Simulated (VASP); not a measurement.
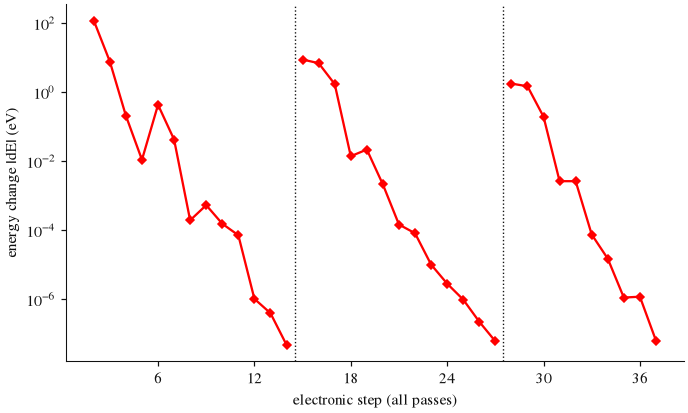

Plot: Electronic steps of a calculation: energy change |dE|. InP (F-43m, 2 atoms in the cell); VASP 6.6.1, DFT, PBE, plane waves, PAW; cutoff 600 eV, 8×8×8 k-mesh, Fermi–Dirac smearing of 0.02 eV. Each stretch between dotted lines is the SCF of one geometry step of a relaxation.

The run converged; it took 37 steps in all. There are 3 passes, of 14, 13 and 10 steps. In pass 1 (steps counted along the axis), the energy change falls unevenly and jumps up by a factor of two or more twice on the way down, most sharply at step 6 (by a factor of about 40). The jump at step 6 comes where the charge density, held fixed for the first 5 steps, starts to be updated. The energy change starts near 100 and ends near 6 × 10⁻⁸ eV.
